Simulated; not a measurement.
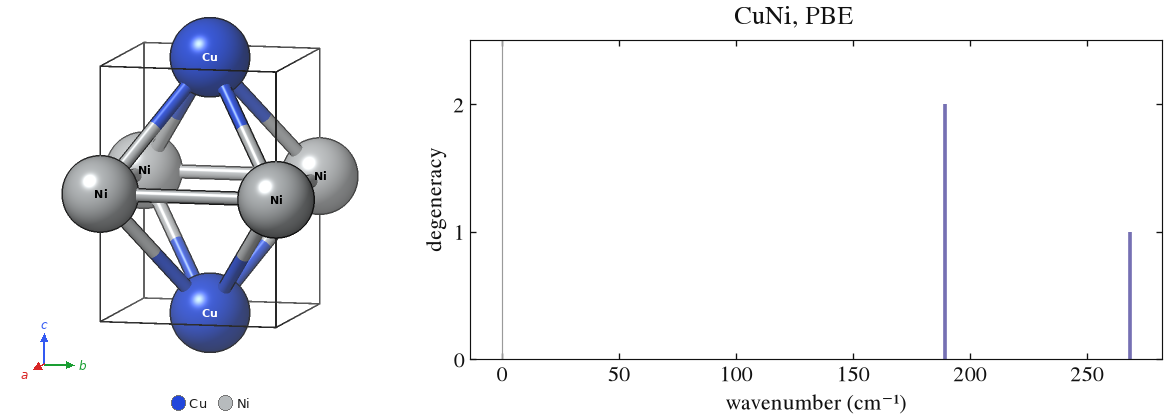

Computed with an electronic-structure code: harmonic phonon frequencies at the zone centre with atoms at rest in the given cell, without the long-range term of polar modes, the three translations left out, imaginary frequencies are negative; plane waves with PAW datasets, Γ-centred k mesh. Level: PBE, no spin polarisation.

- wave cutoff: 420 eV
- k mesh: 20×20×20
- occupations: Fermi–Dirac
- smearing width: 0.15 eV
- pressure: 0 GPa
- phonon method: linear response

The given structure:
```yaml
crystal:
  lattice:
    - [2.51924, 0.00000, 0.00000]
    - [0.00000, 2.51924, 0.00000]
    - [0.00000, 0.00000, 3.58829]
  atoms:
    - { symbol: Cu, position: [0.50000, 0.50000, 0.00000] }
    - { symbol: Ni, position: [0.00000, 0.00000, 0.50000] }
```

Figure. Zone-centre optical phonon frequencies (the three acoustic modes are left out) for CuNi, space group P4/mmm (No. 123) (cell built by us, not taken from a database). The conventional cell is drawn beside the plot.

No frequency is imaginary, so the structure is stable to these displacements (zone-boundary modes weren't tested here). The highest mode lies at 268.6 cm⁻¹. The optical modes lie at 189.4 (×2), 268.6 cm⁻¹.

Caveats: metal sensitive to the k mesh; no spin polarisation, a magnetic state may lie lower.

Input file:
```
crystal:
  lattice:
    - [2.5192417545, 0.0, 0.0]
    - [0.0, 2.5192417545, 0.0]
    - [0.0, 0.0, 3.5882914162]
  atoms:
    - { symbol: Cu, position: [0.5, 0.5, 0.0] }
    - { symbol: Ni, position: [0.0, 0.0, 0.5] }
basis:
  ecutwfc: 420
kpoints:
  mp_grid: { grid: [20, 20, 20] }
hamiltonian:
  xc: pbe
scf:
  occupations: { method: fermi_dirac, width: 0.15 }
output:
  eigenvalues: true
phonons:
  method: dfpt
  eigenvectors: true
```

Command:
```bash
dft run input.yaml --threads 1 --pin off --max-ram 2560MiB --backend cpu --events-out ev --progress --plain --runs-dir out
```

Timing: the PBE phonon run behind this took 7.3 min on one thread of Intel Xeon at 2.7 GHz, with a peak memory of 1.8 GiB. The host was shared, so the time is rough. The program was a development build.
